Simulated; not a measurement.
Si47C48: several calculations on one system

## 1. Relaxation

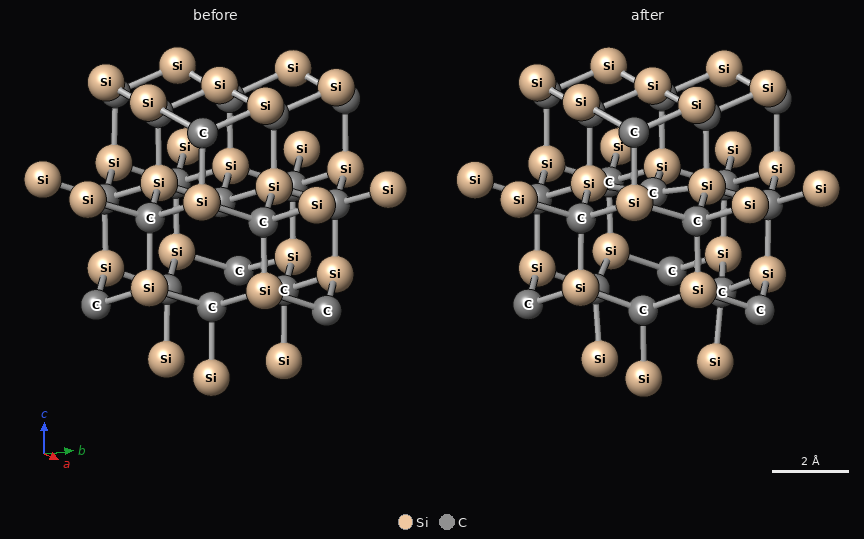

The structure of a defect cell of composition Si47C48 (cell charge +2) before (left) and after (right) a relaxation, at one scale.

The picture is a ball-and-stick view of the atoms within 5.0 Å of the atom that moves most (axes of the cell of the calculation (origin shifted)), seen slightly off an axis.

These are results of DFT, PBEsol, PAW, plane waves, not measurements. (plane-wave cutoff 420 eV; k-point mesh 1 × 1 × 1; no spin polarisation; atoms relaxed in a fixed cell; force threshold 0.03 eV/Å; at most 80 steps)

Question: Describe what moved and what it gained.

Answer: Over 3 accepted moves (4 points after the start) the energy falls by 1.982 eV per cell of the calculation. Largest force component: 1.9 eV/Å at the start, 0.014 eV/Å at the end. The line search rejected the trial step at point 3 of the run, counted from 0. A C atom moves most: 0.26 Å along +c. Largest moves by element: C 0.26 Å, Si 0.08 Å. The cell stays as it was. Among the contacts that change: C–Si 1.920 → 1.854 Å, C–Si 1.851 → 1.912 Å, C–Si 1.930 → 1.872 Å, C–Si 1.938 → 1.885 Å. Bond angles that change, for instance: C–Si–C 111.1° → 101.1°, C–Si–C 109.7° → 101.0°, C–Si–C 109.0° → 101.0°.

Limits of the set-up: the cell is charged, on a uniform background, and energies carry no finite-size correction.

## 2. Relaxation

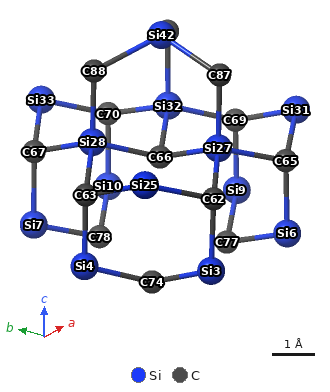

A defect cell of composition Si47C48 (cell charge −2), before the relaxation. Style: ball-and-stick. Shown: the atoms within 4.2 Å of the atom that moves most (axes of the cell of the calculation (origin shifted)), from a free direction.

Computed with an electronic-structure code, DFT, PBEsol, PAW, plane waves.

Set-up: plane-wave cutoff 420 eV; k-point mesh 1 × 1 × 1; collinear spin; atoms relaxed in a fixed cell; force threshold 0.03 eV/Å; at most 80 steps.

```xyz
95
Lattice="9.2342 0.0000 0.0000 0.0000 10.6627 0.0000 0.0000 0.0000 10.0759" Properties=species:S:1:pos:R:3 pbc="T T T"
Si    0.0003   10.6504    5.0693
Si    3.0819   10.6466    5.0506
Si    1.5344    2.6747    5.0628
Si    9.2240    5.3320    5.0571
Si    6.1462   10.6330    5.0096
Si    4.6220    2.6596    5.0554
Si    1.5760    8.0101    5.0059
Si    7.6795    2.6756    4.9928
Si    6.1935    5.3179    5.0615
Si    4.5879    7.9889    5.0493
Si    7.6946    7.9978    5.0344
Si    0.0230    1.7628    2.5401
Si    3.0464    1.7626    2.5188
Si    1.5819    4.3859    2.4982
Si    0.0187    7.1104    2.4797
Si    6.1313    1.7579    2.5483
Si    4.5976    4.4460    2.5159
Si    3.0677    7.1432    2.5154
Si    1.5385    9.7772    2.5519
Si    7.6804    4.4539    2.5060
Si    6.1621    7.1193    2.5061
Si    4.6143    9.7649    2.5096
Si    7.7109    9.8188    2.5457
Si    1.5347    0.8712    7.5759
Si    9.2302    3.5289    7.5778
Si    4.6063    0.9042    7.5572
Si    3.0532    3.5755    7.5535
Si    1.5510    6.2358    7.5702
Si    0.0007    8.9055    7.5755
Si    7.6767    0.8686    7.5728
Si    6.1722    3.5248    7.5708
Si    4.6262    6.2235    7.5403
Si    3.0889    8.8970    7.5614
Si    7.6799    6.2015    7.5601
Si    6.1355    8.8775    7.5339
Si    0.0299    0.0272    0.0057
Si    3.0802   10.6521    0.0106
Si    1.5346    2.6797   10.0636
Si    0.0148    5.3425   10.0758
Si    6.1789   10.6456   10.0627
Si    4.6112    2.6352   10.0491
Si    3.0874    5.2942    0.0008
Si    1.5659    8.0152    0.0010
Si    7.6529    2.6922    0.0371
Si    6.1918    5.3438   10.0455
Si    4.6229    8.0041    0.0168
Si    7.6540    8.0020   10.0648
C     0.0030    0.0419    1.9165
C     3.0687   10.6435    1.8702
C     1.5812    2.6507    1.8906
C     9.2110    5.3072    1.8948
C     6.2021   10.6417    1.9091
C     4.6084    2.6898    1.8891
C     3.0663    5.3311    1.8885
C     1.5228    8.0030    1.8858
C     7.6992    2.6915    1.8854
C     6.1692    5.3489    1.8977
C     4.6016    7.9978    1.8617
C     7.7039    8.0155    1.9076
C     9.2296   10.6534    6.9087
C     3.1424    0.0018    6.9248
C     1.5672    2.6242    6.9349
C     9.2297    5.3041    6.9086
C     6.1886    0.0132    6.9191
C     4.6045    2.6890    6.9425
C     3.0724    5.3311    6.9101
C     1.5783    8.0013    6.9044
C     7.7188    2.6654    6.9393
C     6.1198    5.3102    6.9004
C     4.5849    7.9916    6.9350
C     7.6702    7.9445    6.9437
C     0.0174    1.7767    4.4188
C     3.0831    1.7628    4.4015
C     1.5239    4.4350    4.3700
C     0.0104    7.0938    4.4271
C     6.1976    1.7795    4.4297
C     4.6039    4.4527    4.4212
C     3.0773    7.1427    4.4194
C     1.5301    9.7796    4.4241
C     7.7002    4.4826    4.4270
C     6.1472    7.1078    4.3948
C     4.5939    9.7696    4.4135
C     7.6956    9.7930    4.4038
C     1.5301    0.9046    9.4637
C     9.2264    3.5749    9.4642
C     4.5952    0.8713    9.4540
C     3.0680    3.5434    9.4563
C     1.5567    6.1975    9.4211
C     0.0264    8.9110    9.4519
C     7.6929    0.9058    9.4640
C     6.1667    3.5593    9.4322
C     4.6069    6.2286    9.4758
C     3.0696    8.8967    9.4559
C     7.6904    6.2405    9.4612
C     6.1713    8.8880    9.4235
```

Question: Predict the outcome.

Answer: C66 moves most: 0.20 Å along +c. Largest moves by element: C 0.20 Å, Si 0.09 Å. The cell stays as it was. Some distances before and after: Si9–C77 1.920 → 1.817 Å, Si6–C77 1.902 → 1.810 Å, Si4–C74 1.905 → 1.817 Å, Si3–C74 1.892 → 1.810 Å. Among the angles between lasting bonds that change: C66–Si27–C87 111.1° → 104.1°, Si27–C66–Si28 108.7° → 114.8°, C66–Si28–C88 109.7° → 104.0°. The energy falls by 2.376 eV per cell of the calculation in 5 geometry steps. Largest force component: 2.7 eV/Å at the start, 0.016 eV/Å at the end. Cost: 7.7 s on 1 × NVIDIA GB300 Max-Q with 8 threads of Arm Neoverse-V2, peak memory 1.9 GiB.

History of the run:

| step | E − E(0), meV/atom | largest force component, eV/Å |
| --- | --- | --- |
| 0 | 0.00 | 2.6505 |
| 1 | -18.70 | 1.3835 |
| 2 | -22.00 | 1.9954 |
| 3 | -24.86 | 0.2494 |
| 4 | -24.99 | 0.0679 |
| 5 | -25.01 | 0.0159 |

The end point in the same view:

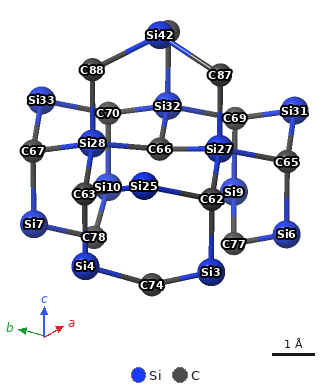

Limits of the set-up: the cell is charged, on a uniform background, and energies carry no finite-size correction.

## 3. Defect

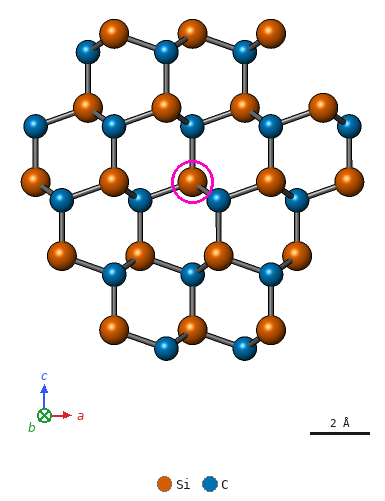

Perfect SiC. A ball-and-stick model of the atoms within 6.0 Å of one point, in a slice 5.0 Å thick across the line of sight, seen along the b axis.

All numbers below come from an electronic-structure code, DFT, PBEsol, PAW, plane waves. (plane-wave cutoff 420 eV; k-point mesh 1 × 1 × 1; collinear spin) Fermi-Dirac smearing of 0.01 eV. A uniform background neutralises the charged cell. The axes drawn are those of the host's conventional cell.

A silicon atom is taken out (a vacancy) at the ringed place, in charge state −1. The supercell has 96 sites, and the atoms are relaxed at the host's cell.

Q: Predict the relaxed surroundings of the defect.

A: Around the empty Si site the host had 4 C at 1.88 to 1.89 Å; after relaxation the nearest atoms are 4 C at 2.05 to 2.08 Å. Of the host's atoms, a carbon atom moves furthest from its site, by 0.20 Å. The cell's net moment is 1.00 μB.

The relaxed defect, seen from the same direction:

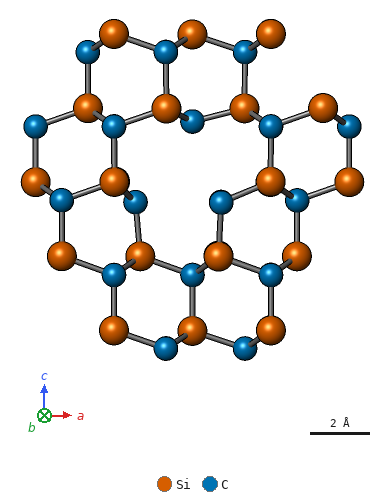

Limits of the set-up: the cell is charged, on a uniform background, and energies carry no finite-size correction.

## 4. Defect

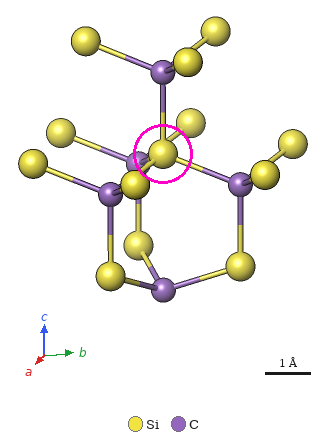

Perfect SiC. Style: ball-and-stick. Shown: the atoms within 3.3 Å of one point, slightly off an axis.

These are results of DFT, PBEsol, PAW, plane waves, not measurements. Settings: plane-wave cutoff 420 eV; k-point mesh 1 × 1 × 1; collinear spin. Fermi-Dirac smearing of 0.01 eV. The axes drawn are those of the host's conventional cell.

A silicon atom is taken out (a vacancy) at the ringed place, in charge state 0. The supercell has 96 sites, and the atoms are relaxed at the host's cell.

### Predict the relaxed surroundings of the defect.

Around the empty Si site the host had 4 C at 1.88 to 1.89 Å; after relaxation the nearest atoms are 4 C at 2.06 to 2.10 Å. Of the host's atoms, a carbon atom moves furthest from its site, by 0.21 Å. The cell's net moment is 2.00 μB.

The relaxed defect, seen from the same direction:

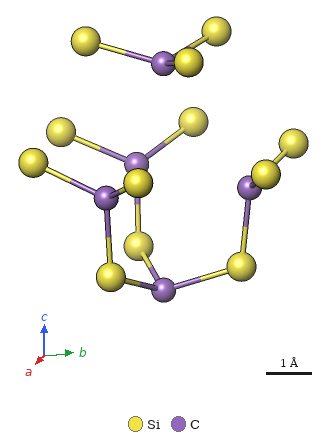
